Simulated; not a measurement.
ZrHBr

Input file:

```
crystal:
  lattice:
    - [1.7322370774, 1.0001075429, 11.4193974447]
    - [-1.7322370774, 1.0001075429, 11.4193974447]
    - [0.0, -2.0002150859, 11.4193974447]
  atoms:
    - { symbol: Zr, position: [0.123730719, 0.123730719, 0.123730719] }
    - { symbol: Zr, position: [0.876269281, 0.876269281, 0.876269281] }
    - { symbol: H, position: [0.1865350473, 0.1865350473, 0.1865350473] }
    - { symbol: H, position: [0.8134649527, 0.8134649527, 0.8134649527] }
    - { symbol: Br, position: [0.4012593335, 0.4012593335, 0.4012593335] }
    - { symbol: Br, position: [0.5987406665, 0.5987406665, 0.5987406665] }
basis:
  ecutwfc: 420
kpoints:
  mp_grid: { grid: [12, 12, 12] }
hamiltonian:
  xc: pbe
scf:
  occupations: { method: gaussian, width: 0.1 }
output:
  forces: true
  stress: true
  eigenvalues: true
  write_density: true
  write_potential: true
  elf: true
  volumetric_format: npy
relax:
  adjacent_minimum: "off"
  f_tol: 0.01
  max_steps: 30
  cell: { stress_tol: 0.1, fix: [volume] }
```

Run with:

```sh
dft run input.yaml --threads 1 --pin off --max-ram 2560MiB --backend cpu --events-out ev --progress --plain --runs-dir out
```

Below, planes, directions and counts refer to the conventional cell (a = 3.43 Å, b = 3.43 Å, c = 34.92 Å, α = 90.00°, β = 90.00°, γ = 120.00°).

The fields are those of the relaxed geometry.

Space group R-3m; a generated structure, not necessarily the stable one; changed on purpose from its base cell (volume × 1.06, shape and atoms relaxed).

These are results of DFT PBE, scalar-relativistic, plane waves, PAW, not measurements.

What can the converged valence pseudo-density and electron localisation function tell about the bonding?

Zr–H (2.13 Å): ρ is about 0.49 e/Å³ halfway; the ELF climbs to about 1 towards the hydrogen.

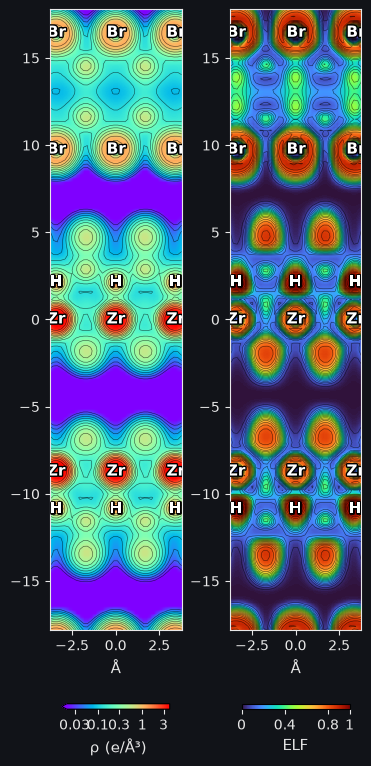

Computed valence pseudo-density and electron localisation function on the (100) plane of the conventional cell, in this order. 

Core electrons are frozen (PAW), and the valence fields are smoothed inside the atomic spheres.

The PBE fixed-volume relaxation behind this (6 atoms in its input) took 4.3 min (wall time) on one thread of Arm Neoverse V1, with a peak memory of 0.71 GiB. The host was shared, so the time is rough. The program was a development build.
